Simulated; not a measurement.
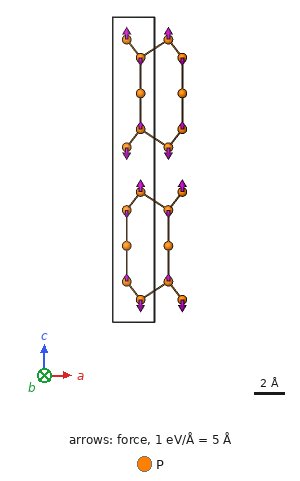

Starting geometry of a crystal of P (a generated structure, set up in P6_3/mmc) with the computed forces as purple arrows. The picture is a ball-and-stick view of the cell of the calculation, repeated 2 × 1 × 1 with one cell outlined, seen along the b axis.

Theory: DFT PBE, scalar-relativistic, plane waves, PAW. Set-up: plane-wave cutoff 420 eV; k-point mesh 12 × 12 × 2; occupations gaussian; smearing width 0.1 eV; no spin polarisation; cell and atoms relaxed; force threshold 0.01 eV/Å; at most 80 steps.

### What follows when this structure is relaxed?

It isn't relaxed: the largest force vector, on P atoms, is 0.18 eV/Å. Measured relative to the changing cell, the final displacements run against the starting forces (cosine between the two patterns −0.37). The energy falls by 34.6 meV per cell of the calculation in 6 accepted moves (8 points after the start). The largest force component goes from 0.18 to 0.002 eV/Å. Pressure: −0.05 GPa at the start and 0.00 GPa at the end. The line search rejected the trial step at point 5 of the run, counted from 0. At 1 point the geometry stayed and the basis and grid were re-selected for the new cell (energy shift of 1.5 meV per cell of the calculation at most each time). The largest moves relative to the cell, 0.10 Å, are those of P atoms. The drawn cell changes as follows: a = b 3.282 → 3.239 Å (−1.3 %), c 20.773 → 21.762 Å (+4.8 %); the volume changes by +2.0 %. Some distances before and after: P–P 2.440 → 2.482 Å, P–P 2.259 → 2.255 Å. The space group stays P6_3/mmc (No. 194). The run took 84 s on 1 thread of Intel(R) Xeon(R) 6975P-C (Granite Rapids) (shared host), peak memory 0.56 GiB.
